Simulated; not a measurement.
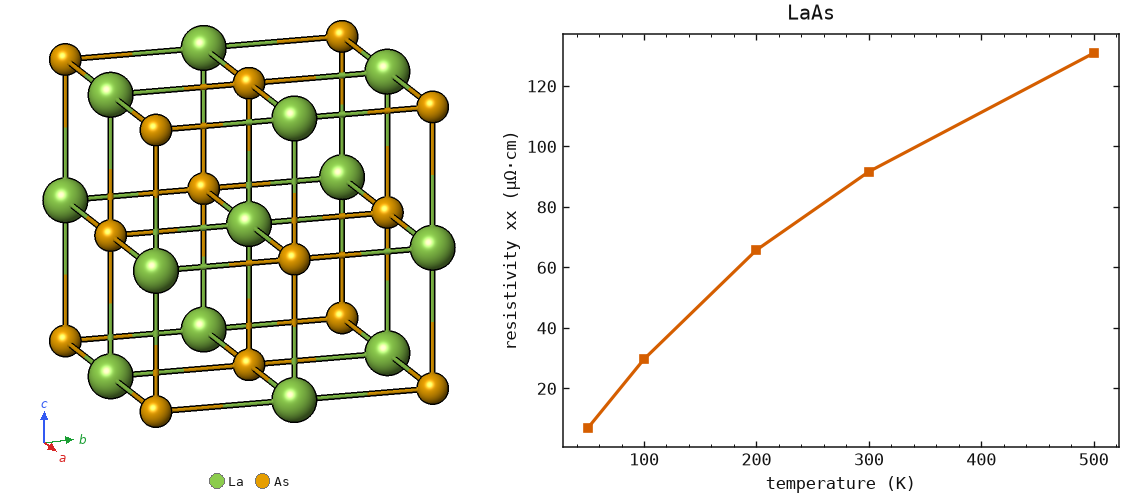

Computed with an electronic-structure code: plane-wave density functional theory, PAW datasets, Methfessel-Paxton smearing 0.2 eV: resistivity and Hall coefficient from the Boltzmann equation with scattering by harmonic phonons alone, displaced supercell. Level: PBE, no spin polarisation.

```tsv
setting	value
PAW set	soft_2
wave cutoff	420 eV
k mesh	10×10×10
supercell	(2, 2, 2)
fine mesh	20×20×20
```

Cell as given: a = 4.381 Å, b = 4.381 Å, c = 4.381 Å, α = 60.00°, β = 60.00°, γ = 60.00°; 2 atoms.

Figure. Resistivity xx against temperature for LaAs, space group Fm-3m (No. 225) (cell built by us, not taken from a database). The conventional cell is drawn beside the plot.

The resistivity zz equals the resistivity xx.

The resistivity xx rises from 7 μΩ·cm at temperature 50 K to 131 μΩ·cm at 500 K. The transport lambda xx is 0.073. The transport lambda zz is 0.073. The plasma energy xx is 0.8 eV. The plasma energy zz is 0.8 eV.

Keep in mind: no spin-orbit coupling, which matters for these elements; not converged in the fine mesh; small supercell, couplings not converged in it.

Time and hardware: the PBE phonon run behind this took 21 s of wall time on 8 threads of AMD EPYC 9R45 (Zen 5), with a peak memory of 3.1 GiB. Launch command: `dft run input.yaml --threads 8 --pin off --max-ram 15360MiB --backend cpu --events-out ev --progress --plain --runs-dir out`. The host was shared, so the time is rough. The program was a development build.
